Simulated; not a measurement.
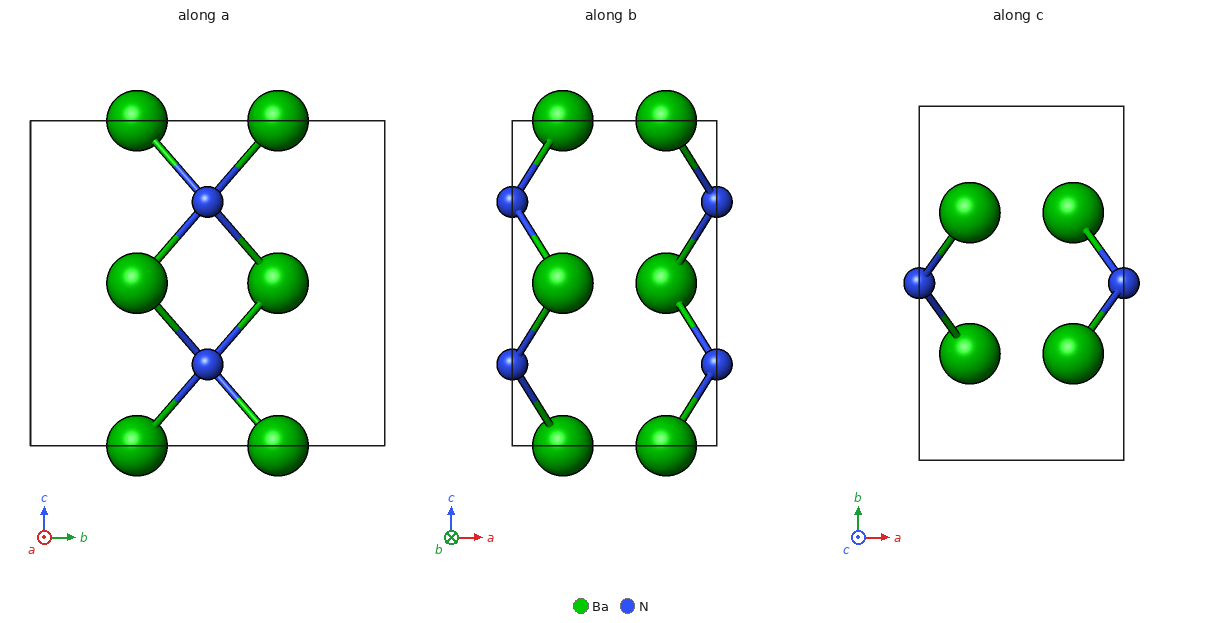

Shown here is a ball-and-stick view of the crystal, taken along the a axis, along the b axis and along the c axis. Thin lines show the conventional unit cell, with boundary atoms drawn in all their periodic places.

Lattice parameters: a = 4.386 Å, b = 7.592 Å, c = 6.968 Å, α = 90.00°, β = 90.00°, γ = 90.00°.

Question: From the views, write a table of Wyckoff sites, with free fractional coordinates to two decimals.

Answer: Space group Pccm (No. 49).
```json
{"atom": "Ba", "site": "4q", "x": "0.25", "y": "0.30", "z": "0.50"}
{"atom": "N", "site": "2g", "x": "0.00", "y": "0.50", "z": "0.75"}
```

The model was built from a random cell made by a generator, so it need not be a real form of the compound. The geometry was optimised with DFT PBE, scalar-relativistic, plane waves, PAW.

The PBE cell relaxation behind this (6 atoms in its input) took 3.8 min on one thread of Intel Xeon Platinum 8488C (Sapphire Rapids), with a peak memory of 0.85 GiB. The host was shared, so the time is rough. The program was a development build.
